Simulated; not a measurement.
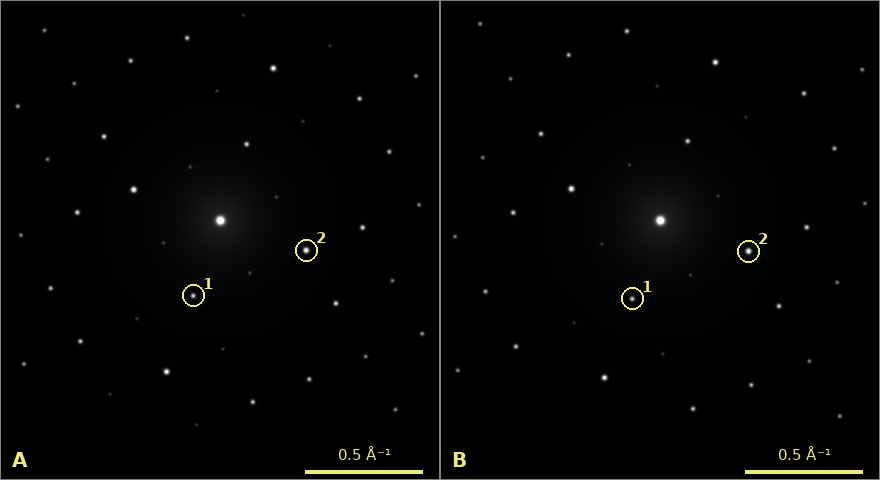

Kinematic electron diffraction patterns (300 kV, B = 0.5 Å², same scale) along [001] of the run's own cell, for the start and the end of one relaxation of YbMn2Ge2 with the program, DFT PBE, scalar-relativistic, plane waves, PAW. k mesh 10×10×10. The start is a known structure type, and the relaxation ends in the nearest stationary point of its symmetry, not necessarily the ground state. Spot 1 is -1 1 0 and spot 2 is -1 -1 0 in both.

Start structure:

```
CELL_PARAMETERS angstrom
-2.05057 2.05057 5.37007
2.05057 -2.05057 5.37007
2.05057 2.05057 -5.37007
ATOMIC_POSITIONS crystal
Yb 0.00000 0.00000 0.00000
Mn 0.75000 0.25000 0.50000
Mn 0.25000 0.75000 0.50000
Ge 0.37400 0.37400 0.00000
Ge 0.62600 0.62600 0.00000
```

Which pattern belongs to the start structure, and which to the relaxed one?

A is the start: its cell gives d(1) = 2.900 Å, d(2) = 2.552 Å and an angle of 90.0°. B is the relaxed structure, with d(1) = 2.790 Å (-3.8 %), d(2) = 2.483 Å (-2.7 %) and 90.0°.

What did the relaxation do to the structure and the energy?

The volume changed by -6.1 % to 16.96 Å³ an atom; with the mean shift removed, the atoms moved by up to 0.06 Å relative to the cell; the space group stayed I4/mmm (No. 139); the free energy fell by 29 meV an atom. Relaxed cell: a = 6.120 Å, b = 6.120 Å, c = 6.120 Å, α = 142.39°, β = 142.39°, γ = 54.24°.

The PBE cell relaxation behind this (5 atoms in its input) took 2.2 min (wall time) on 4 threads of Arm Neoverse V2, with a peak memory of 1 GiB. The command was `dft run input.yaml --threads 4 --pin off --max-ram 7168MiB --backend cpu --events-out ev --progress --plain --runs-dir out`. The host was shared with other jobs. The program was a development build.
